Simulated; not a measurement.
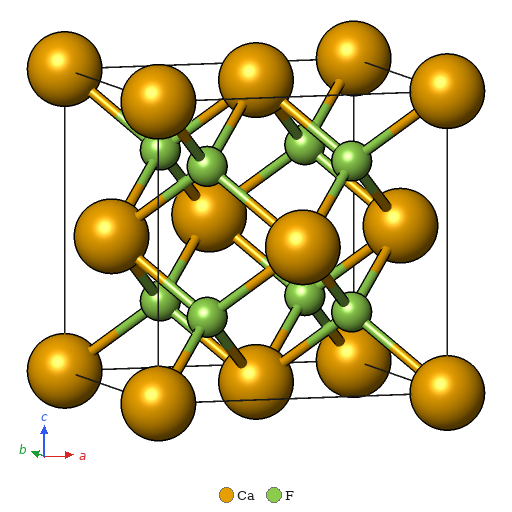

System: CaF₂, space group Fm-3m (No. 225) (cell built by us, not taken from a database). The picture shows the conventional cell.

Input of the run:
```
crystal:
  lattice:
    - [0.0, 2.7101, 2.7101]
    - [2.7101, 0.0, 2.7101]
    - [2.7101, 2.7101, 0.0]
  atoms:
    - { symbol: Ca, position: [0.0, 0.0, 0.0] }
    - { symbol: F, position: [0.25, 0.25, 0.25] }
    - { symbol: F, position: [0.75, 0.75, 0.75] }
basis:
  ecutwfc: 500
kpoints:
  mp_grid: { grid: [8, 8, 8] }
hamiltonian:
  xc: r2scan
  dispersion: d3bj
scf:
  occupations: { method: fixed }
output:
  eigenvalues: true
phonons:
  method: dfpt
  dielectric: true
  rigid_motions: translations
  eigenvectors: true
```

Command:
```bash
dft run input.yaml --threads 1 --pin off --max-ram 2560MiB --backend cpu --events-out ev --progress --plain --runs-dir out
```

Method: harmonic phonon frequencies at the zone centre with atoms at rest in the given cell, without the long-range term of polar modes, the three translations left out, imaginary frequencies are negative; plane waves with PAW datasets, Γ-centred k mesh. Level: r2SCAN with D3(BJ), no spin polarisation.

wave cutoff 500 eV; k mesh 8×8×8; occupations fixed; pressure 0 GPa; phonon method linear response.

What does the calculation give for the zone-centre optical phonon frequencies (the three acoustic modes are left out)?

No frequency is imaginary, so the structure is stable to these displacements (zone-boundary modes weren't tested here). The highest mode lies at 333.3 cm⁻¹ (without the field of polar modes). The optical modes lie at 269.2 (×3), 333.3 (×3) cm⁻¹.

```
frequency (cm⁻¹)
           269.2
           269.2
           269.2
           333.3
           333.3
           333.3
```

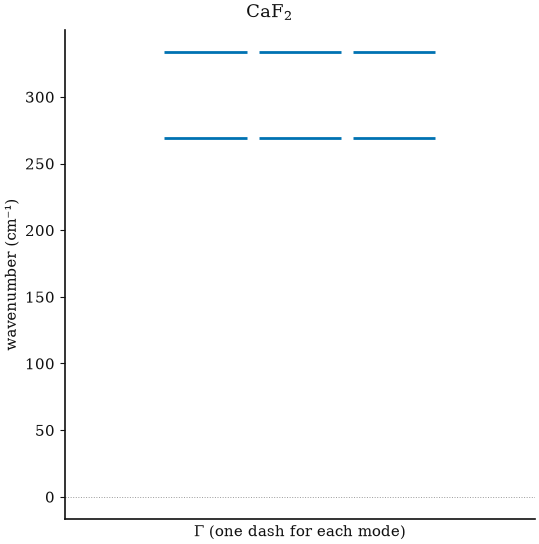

Limits of the calculation: dispersion damping borrowed.

Run time: the r2SCAN+D3(BJ) phonon run behind this needed 2 min (wall time) on one thread of Arm Neoverse V2, with a peak memory of 2.3 GiB. The host was shared, so the time is rough. The program was a development build.
